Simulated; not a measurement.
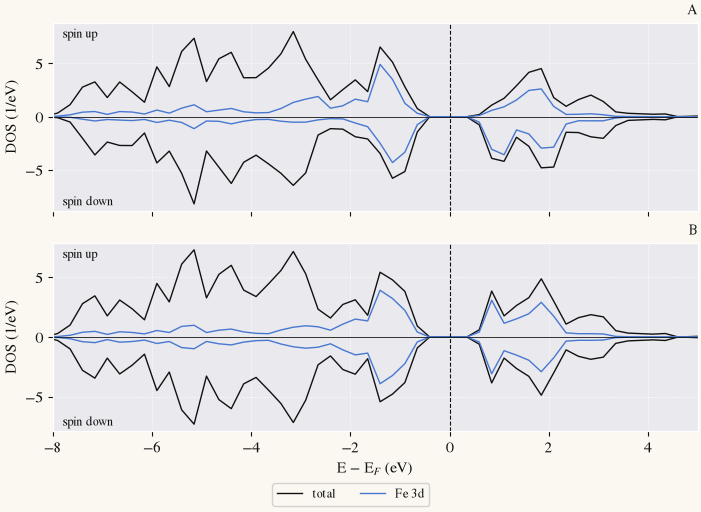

Spin-resolved densities of states of FeAgO₂, space group R-3m, 8 atoms in the cell, in two magnetic states on the same cell (spin down negative; each from its own Fermi level). Level of theory: DFT with PBEsol, PAW plane waves, Ueff = 2.36 eV on Fe d, spin-polarised, 4×8×4 k mesh, Fermi-Dirac smearing of 0.1 eV.

Q: Which panel is which state: ferromagnetic and antiferromagnetic?

A: A is ferromagnetic (net moment 2.0 μB, local moments 2.2 μB in all, gap 0.87 eV); B is antiferromagnetic (net moment 0.0 μB, local moments 2.1 μB in all, gap 1.07 eV). Unequal spin channels mark a net moment; equal ones mean that moments cancel or are absent.

Q: Which of these states is lowest in energy?

A: The two lowest lie within 2 meV an atom, the ferromagnetic one lower, which is too close to call at this level.

The structure was built from a prototype or by substitution, so it need not be a known phase. The atoms aren't at rest in this cell (largest force 1.3 eV/Å), so the relaxed material can differ.

Of two timed runs behind this (inputs of 8 atoms), the shorter needed 2.7 min of wall time and the longer 6.2 min, on one thread (processor not recorded). The program was a development build.
